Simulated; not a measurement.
## Electronic structure of AlO4 in real space

Input

```
crystal:
  lattice:
    - [3.741415094, 0.0, 0.0]
    - [0.0, 3.741415094, 0.0]
    - [0.0, 0.0, 3.741415094]
  atoms:
    - { symbol: Al, position: [0.5, 0.5, 0.5] }
    - { symbol: O, position: [0.0, 0.5, 0.5], spin: 1.26 }
    - { symbol: O, position: [0.5, 0.0, 0.5], spin: 1.26 }
    - { symbol: O, position: [0.5, 0.5, 0.0], spin: 1.26 }
    - { symbol: O, position: [0.0, 0.0, 0.0], spin: 1.26 }
basis:
  ecutwfc: 420
kpoints:
  mp_grid: { grid: [10, 10, 10] }
hamiltonian:
  xc: pbe
scf:
  occupations: { method: gaussian, width: 0.1 }
output:
  forces: true
  stress: true
  eigenvalues: true
  populations: true
  write_density: true
  write_potential: true
  elf: true
  volumetric_format: npy
magnetization:
  spin_polarized: true
relax:
  adjacent_minimum: "off"
  f_tol: 0.01
  max_steps: 80
  cell: { stress_tol: 0.05 }
```

Command:

```sh
dft run input.yaml --threads 1 --pin off --max-ram 2560MiB --backend cpu --events-out ev --progress --plain --runs-dir out
```

Below, planes, directions and counts refer to the conventional cell (a = 3.74 Å, b = 3.74 Å, c = 3.74 Å, α = 90.00°, β = 90.00°, γ = 90.00°).

The fields are those of the relaxed geometry.

Space group Pm-3m; a structure generated by program, which may or may not match a known phase; spin-polarised.

Level of theory: DFT PBE, scalar-relativistic, plane waves, PAW.

In a PAW calculation such maps are meaningful between the atoms, not at the nuclei.

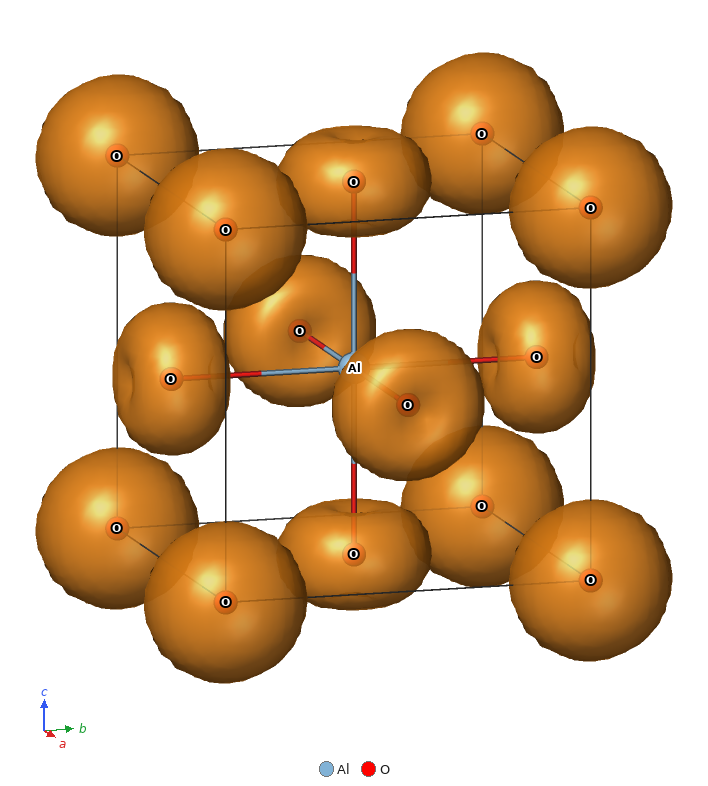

Figure 1. Isosurface of the magnetisation density (up minus down) at +0.2 e/Å³ (orange), seen slightly off an axis. Sticks mark near contacts.

Which atoms carry the moments, and with what signs?

The largest spin moments sit on O: +1.9 μB and +0.9 μB (×3) in one cell of 5 atoms: parallel main moments (a ferromagnetic arrangement) in this solution. The cell of the calculation (5 atoms) carries 5.0 μB of net spin moment.

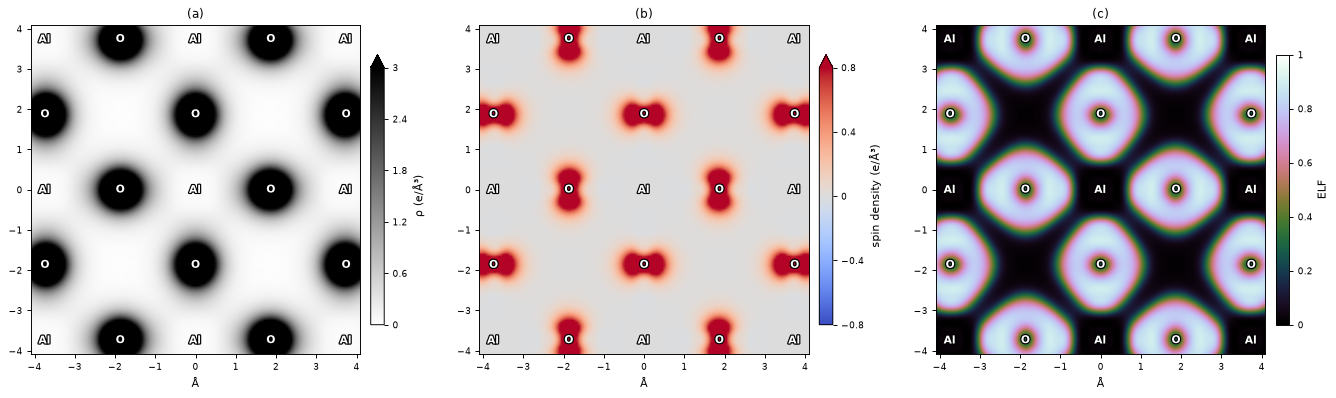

Figure 2. (a) valence charge density (pseudo); (b) spin density; (c) electron localisation function on the (001) plane of the conventional cell.

Interpret the plot.

Atoms in the plane: Al and O.
Al–O (1.87 Å): the density is about 0.61 e/Å³ at the midpoint; the ELF peaks at about 0.90 in the valence shell of O, 0.6 Å from its nucleus, and is about 0.85 at the midpoint.
Between the atoms the lowest density in this plane is 0.02 e/Å³.

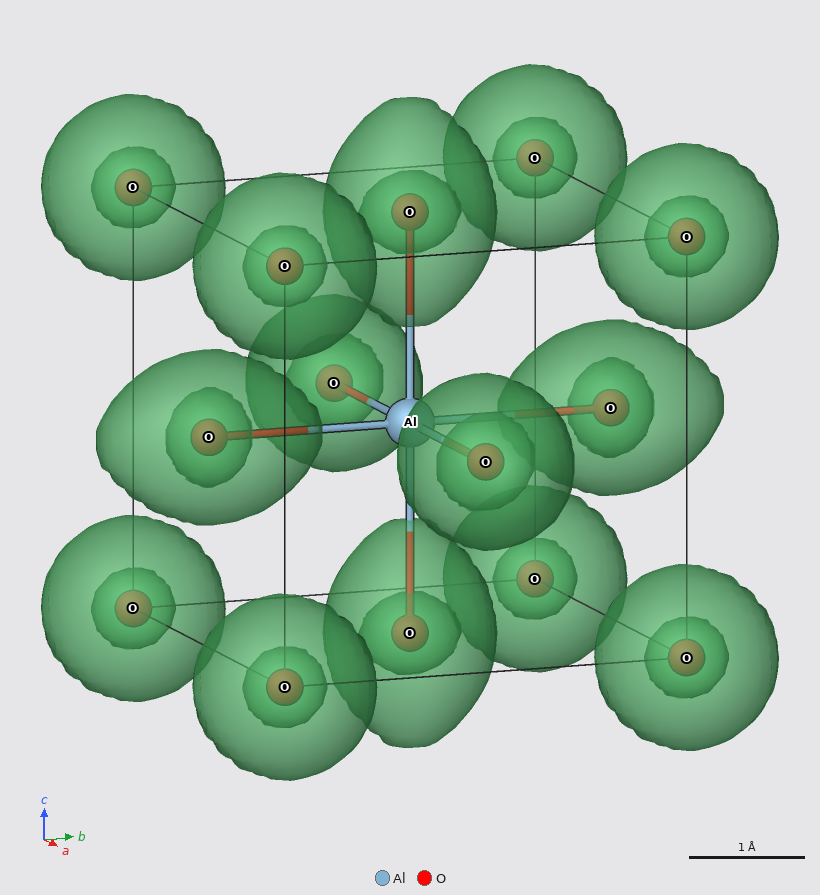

Figure 3. Isosurface of the electron localisation function at 0.75 (green), seen slightly off an axis. Core shells and regions of very low density are left out. Sticks mark near contacts.

Describe the localisation domains.

The ELF exceeds this value in four regions wrapped around O (the valence shell of each), counted in one cell of 5 atoms. Regions shared between cells count once.

Metal or insulator at this level of theory?

It is metallic or semimetallic at this level of theory: no gap opens.

The PBE cell relaxation behind this (5 atoms in its input) needed 15 s of wall time on one thread of Intel Xeon at 2.7 GHz, with a peak memory of 0.41 GiB. The host was shared, and the program was a development build.
